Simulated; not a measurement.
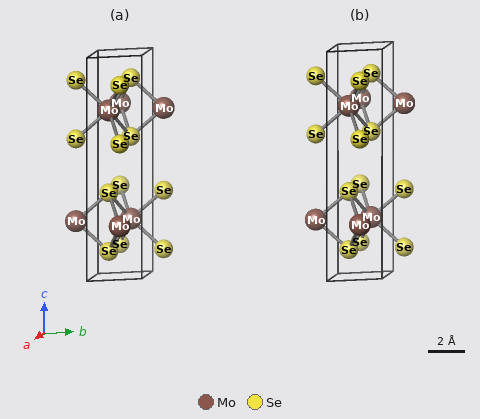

The structure of a crystal of MoSe2 (built on the 2H (MoS2) bulk type) before (left) and after (right) a relaxation, at one scale.

A ball-and-stick model of the cell of the calculation, seen slightly off an axis.

The calculation used DFT, r2SCAN+rVV10, plane waves, PAW.

The input:
```yaml
crystal:
  lattice:
    - [3.2770510698, 0.0, 0.0]
    - [-1.6385255349, 2.8380094759, 0.0]
    - [0.0, 0.0, 12.7339649206]
  atoms:
    - { symbol: Mo, position: [0.3333333333, 0.6666666667, 0.25] }
    - { symbol: Mo, position: [0.6666666667, 0.3333333333, 0.75] }
    - { symbol: Se, position: [0.6666666667, 0.3333333333, 0.3814561126] }
    - { symbol: Se, position: [0.6666666667, 0.3333333333, 0.1185438874] }
    - { symbol: Se, position: [0.3333333333, 0.6666666667, 0.8814561126] }
    - { symbol: Se, position: [0.3333333333, 0.6666666667, 0.6185438874] }
kpoints:
  mp_grid: { grid: [12, 12, 2] }
hamiltonian:
  xc: r2scan
  dispersion: rvv10
scf:
  occupations: { method: fermi_dirac, width: 0.02 }
relax:
  f_tol: 0.005
  cell: {}
```

Command:
```bash
dft run input.yaml --threads 8 --pin off --max-ram 12902MiB --backend cpu --events-out ev --progress --plain --runs-dir out
```

> Summarise the run.

The largest moves relative to the cell, 0.063 Å, are those of Se3, Se4, Se5 and Se6. Se3 goes along −c. Mo stays in place. Cell: a = b 3.277 → 3.305 Å (+0.9 %), c 12.734 → 13.088 Å (+2.8 %). Volume +4.6 %. The space group stays P6_3/mmc (No. 194). The energy falls by 6.9 meV per atom in 3 accepted moves (6 points after the start). The largest force component goes from 0.23 to 0.00063 eV/Å. The pressure goes from 1.37 to 0.01 GPa. The line search rejected the trial steps at points 1, 4 of the run, counted from 0. The SCF was repeated once at an unchanged geometry on a basis and grid sized afresh for the cell, which shifted the energy by 0.2 meV per atom at most. The run took 26 s on 8 threads of Intel(R) Xeon(R) Platinum 8488C (Sapphire Rapids) (shared host), peak memory 1.3 GiB.
